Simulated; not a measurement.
```
CELL_PARAMETERS angstrom
4.08024 0.00000 0.00000
0.00000 8.17493 0.00000
0.00000 0.00000 5.77943
ATOMIC_POSITIONS crystal
Ga 0.00000 0.75822 0.99984
As 0.50000 0.76276 0.24031
Ga 0.50000 0.00000 0.49804
As 0.00000 0.00000 0.74130
Ga 0.00000 0.24178 0.99984
As 0.50000 0.23724 0.24031
In 0.50000 0.50000 0.50042
As 0.00000 0.50000 0.77994
```

Space group Pmm2; started from the ordered alloy on zincblende lattice prototype, which need not be the ambient phase; computed pressure about 3 GPa in this cell.

All numbers below come from DFT, PBE with spin-orbit coupling, plane waves, PAW.

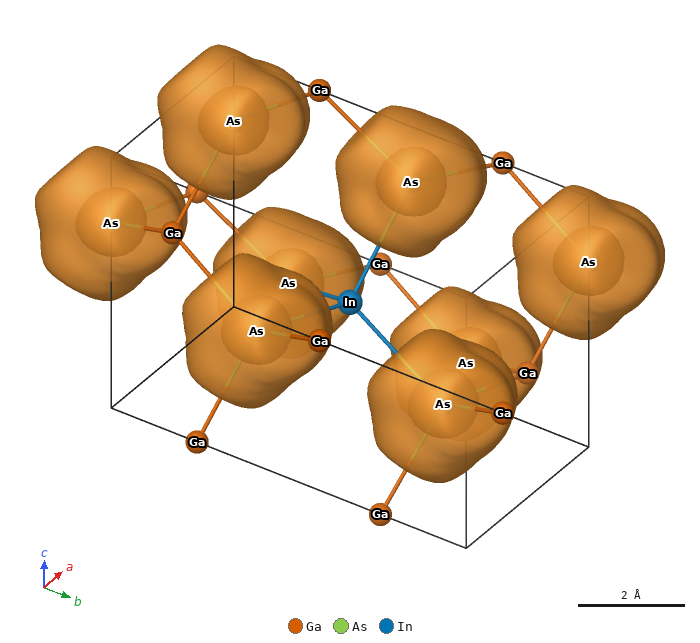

InGa3As4. Isosurface of the electron localisation function at 0.55 (orange), seen at an oblique angle. Core shells and regions of very low density are left out. Sticks mark near contacts.

**Identify the bonds, lone pairs and shells in this picture.**

At this value the surface marks out four regions on As in which the atom's valence shell and bonds are merged, counted in one cell of 8 atoms. Any copies at cell faces, edges or corners count once.

Values along some short contacts:
Ga–As (2.45 Å): the ELF peaks at about 0.80 between the atoms (a shared electron pair). In–As (2.60 Å): the ELF peaks at about 0.75 between the atoms (a shared electron pair).

Run time: the run behind this (8 atoms in its input) took 2.7 min (wall time) on 4 threads of Arm Neoverse V2, with a peak memory of 2.9 GiB. Launch command: `dft run input.yaml --threads 4 --pin off --max-ram 6451MiB --backend cpu --events-out ev --progress --plain --runs-dir out`. The host was shared, and the program was a development build.
